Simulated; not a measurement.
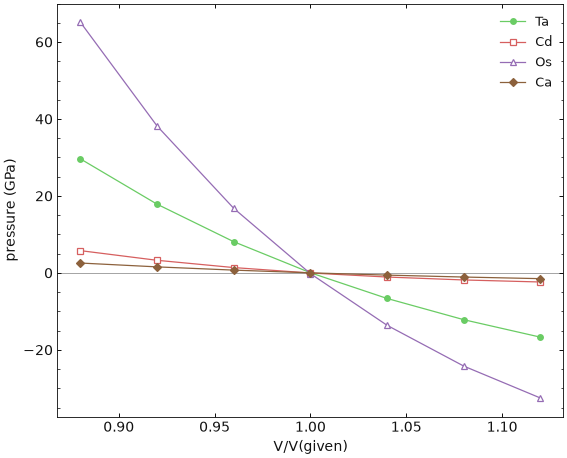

The plot gives the computed pressure against V/V(given), with one curve for each element, for Ca, Cd, Os and Ta (all in space group P6_3/mmc (No. 194)).

How it was computed, with an electronic-structure code: plane-wave DFT, scalar-relativistic PAW made under PBE with cores redone for the functional, no dispersion; the given relaxed cell is scaled uniformly, energy at zero smearing counts from the unscaled cell, pressure at the given Fermi-Dirac smearing is positive in compression. Level: RPBE, no spin polarisation.

- wave cutoff: 420 eV
- smearing width: 0.1 eV

Settings that differ: Ta: k mesh 14×14×4; Cd: k mesh 13×13×4; Os: k mesh 15×15×4; Ca: k mesh 10×10×3; V(given) differs: Ta 19.13 Å³/atom, Cd 24.35 Å³/atom, Os 14.49 Å³/atom, Ca 44.57 Å³/atom.

### Order the curves by fitted bulk modulus, smallest first.

Ca 16, Cd 31, Ta 184, Os 378 GPa.

### For Ta: read off the course of the pressure.

It falls from 29.63 GPa at V/V(given) 0.88 to −16.71 GPa at 1.12, and changes sign near 1.00.

The computed values:

Ta:
```json
{"V/V(given)": "0.88", "pressure (GPa)": "29.63"}
{"V/V(given)": "0.92", "pressure (GPa)": "17.85"}
{"V/V(given)": "0.96", "pressure (GPa)": "8.10"}
{"V/V(given)": "1.00", "pressure (GPa)": "0.03"}
{"V/V(given)": "1.04", "pressure (GPa)": "-6.65"}
{"V/V(given)": "1.08", "pressure (GPa)": "-12.17"}
{"V/V(given)": "1.12", "pressure (GPa)": "-16.71"}
```

Cd:
```json
{"V/V(given)": "0.88", "pressure (GPa)": "5.78"}
{"V/V(given)": "0.92", "pressure (GPa)": "3.27"}
{"V/V(given)": "0.96", "pressure (GPa)": "1.38"}
{"V/V(given)": "1.00", "pressure (GPa)": "-0.03"}
{"V/V(given)": "1.04", "pressure (GPa)": "-1.08"}
{"V/V(given)": "1.08", "pressure (GPa)": "-1.84"}
{"V/V(given)": "1.12", "pressure (GPa)": "-2.37"}
```

Os:
```json
{"V/V(given)": "0.88", "pressure (GPa)": "65.13"}
{"V/V(given)": "0.92", "pressure (GPa)": "38.17"}
{"V/V(given)": "0.96", "pressure (GPa)": "16.77"}
{"V/V(given)": "1.00", "pressure (GPa)": "-0.20"}
{"V/V(given)": "1.04", "pressure (GPa)": "-13.63"}
{"V/V(given)": "1.08", "pressure (GPa)": "-24.23"}
{"V/V(given)": "1.12", "pressure (GPa)": "-32.53"}
```

Ca:
```json
{"V/V(given)": "0.88", "pressure (GPa)": "2.56"}
{"V/V(given)": "0.92", "pressure (GPa)": "1.56"}
{"V/V(given)": "0.96", "pressure (GPa)": "0.72"}
{"V/V(given)": "1.00", "pressure (GPa)": "0.01"}
{"V/V(given)": "1.04", "pressure (GPa)": "-0.58"}
{"V/V(given)": "1.08", "pressure (GPa)": "-1.08"}
{"V/V(given)": "1.12", "pressure (GPa)": "-1.50"}
```

Time and hardware: 28 timed runs behind this (RPBE equation of state; inputs of 4 atoms) took 2.8 to 5.7 s of wall time each (median 3.7 s), on 2 threads of various Intel Xeon processors (where recorded). Some hosts were shared, and the program was a development build.
